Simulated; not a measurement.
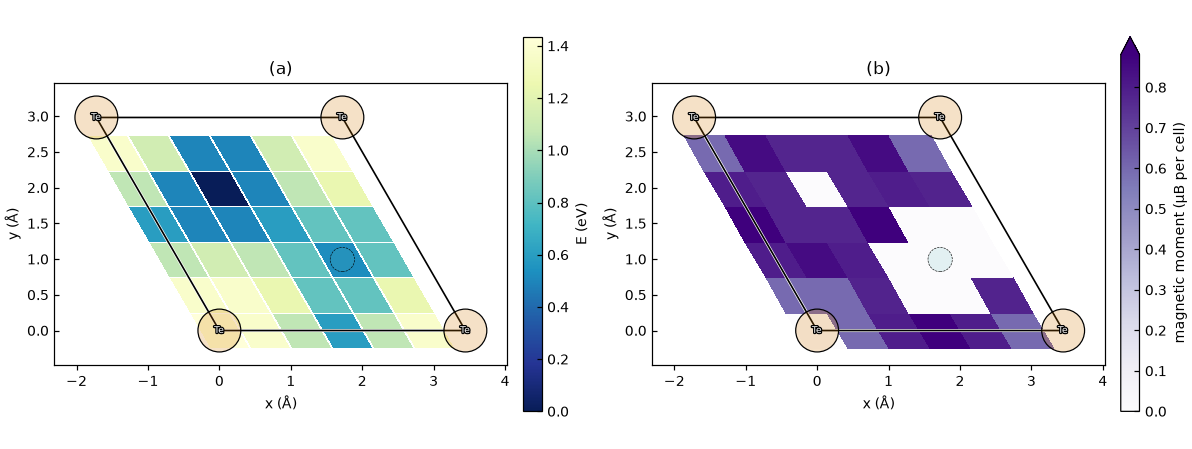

CH on a two-dimensional sheet of Te₂Mo of the 1T type (3 atoms of substrate and one adsorbate in a 1 × 1 cell). 
- CH is moved over the surface cell; relaxed at each place: the height of the adsorbate's atoms; substrate rigid; the origin of the map has the adsorbate above Te2.
- Places are given modulo a cell vector. The map is drawn in real space over the plane of the surface.
- The grid has 6 × 6 points; 10 points were computed and 26 follow by symmetry.
- All energies are given in eV relative to the lowest grid point.
- The magnetic moment jumps between some neighbouring points. With one adsorbate in each 1 × 1 cell, its nearest image is 3.4 Å away, so neighbouring adsorbates interact.
- Method: DFT PBE+D3(BJ), scalar-relativistic, plane waves, PAW. Settings: cutoff 420 eV, k-mesh 9×9×1, gaussian smearing 0.1 eV, spin-polarised.

Panel (a) is the energy; panel (b) is the computed magnetic moment, in μB per cell.

The picture shows one coloured cell a grid point, labelled circles for the atoms of the top layer and small ones for the second layer, the outline of one cell of the plane.

How does the magnetic moment vary over the map, and what is it at the lowest grid point?

It runs from 0.00 μB per cell at the top site over a surface Te atom, (0/6, 0/6) of the cell vectors to 0.88 μB per cell at a bridge site between two Te atoms, (0/6, 3/6) of the cell vectors. At the lowest grid point, a threefold hollow over a third-layer Te atom, (2/6, 4/6) of the cell vectors, it is 0.00 μB per cell.

```csv
"second ↓, first →",0/6,1/6,2/6,3/6,4/6,5/6
5/6,0.60,0.85,0.78,0.78,0.85,0.60
4/6,0.80,0.78,0.00,0.78,0.80,0.78
3/6,0.88,0.78,0.78,0.88,0.00,0.00
2/6,0.80,0.85,0.80,0.00,0.00,0.00
1/6,0.60,0.60,0.78,0.00,0.00,0.78
0/6,0.00,0.60,0.80,0.88,0.80,0.60
```

PAW datasets: the set soft_1.

The run behind this (5 atoms in its input) needed 32 min on one thread of Arm Neoverse V2. Launch command: `dft run input.yaml --threads 1 --pin off --max-ram 3072MiB --backend cpu --events-out ev --progress --plain --runs-dir out`. The host was shared with other jobs. The program was a development build.
